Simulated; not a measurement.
System Te₂Mo (space group P-3m1, No. 164); source of the atomic positions: the end point of a relaxation with DFT, PBE, PAW with the program's default frozen-core files, scalar-relativistic; the starting structure was generated, so it need not be a known form of this composition.

```
Mo Te
1.0
     3.50908    0.00000    0.00000
    -1.75454    3.03895    0.00000
     0.00000    0.00000    7.90136
Mo Te
1 2
Direct
  0.00000 0.00000 0.00000
  0.33333 0.66667 0.23539
  0.66667 0.33333 0.76461
```

Describe how the polyhedra about Mo are linked (bonds: Mo–Te below 3.1 Å).

Mo: MoTe6 octahedron, sharing edges with six neighbours.

They form layers of edge-sharing octahedra parallel to (001).

Centre to centre across a shared edge: 3.51 Å.

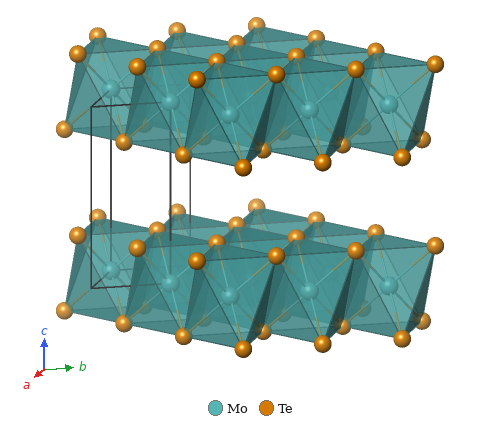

Polyhedra are drawn about Mo (bonds: Mo–Te below 3.1 Å); other atoms are plain spheres.

Timing: the run behind this (3 atoms in its input) needed 1.8 min (wall time) on one thread of Intel Xeon Platinum 8488C (Sapphire Rapids). The host was shared with other jobs. The program was a development build.
